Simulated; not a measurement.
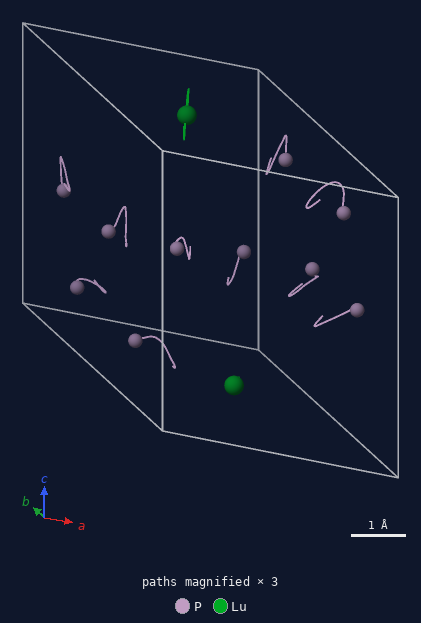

Molecular dynamics of a 12-atom cell of LuP₅, 60 fs long. Lines trace each atom's path, in the colour of its element; spheres stand at the starting positions. The excursions are magnified 3 times. Seen slightly off an axis in the simulation cell.

Theory: DFT, PAW plane waves, PBE. Set-up: plane-wave cutoff 420 eV; k-point mesh 3 × 2 × 3; cold smearing 0.15 eV; Langevin thermostat and barostat (NPT); set temperature 300 K; time step 1 fs; target pressure 0 GPa.

**How do the atoms move?**

Root-mean-square distances from the starting positions over the second half, with the common drift of all atoms taken out: P 0.17 Å, Lu 0.04 Å. The run lasts only 60 fs, too short to tell vibration from diffusion. The conserved quantity stays between −0.13 and 0.0072 meV per atom of its start. A straight-line fit has a slope that amounts to +0.034 meV per atom over 60 fs (under 0.1 % of the mean kinetic energy), and the ripple about it is 0.3 % of the kinetic energy's fluctuation. With a drift under 2 % and a ripple under 7 %, the integration is accurate.

The run took 3.8 min on 2 threads of Intel(R) Xeon(R) Platinum 8559C (Emerald Rapids) (shared host), peak memory 0.7 GiB.
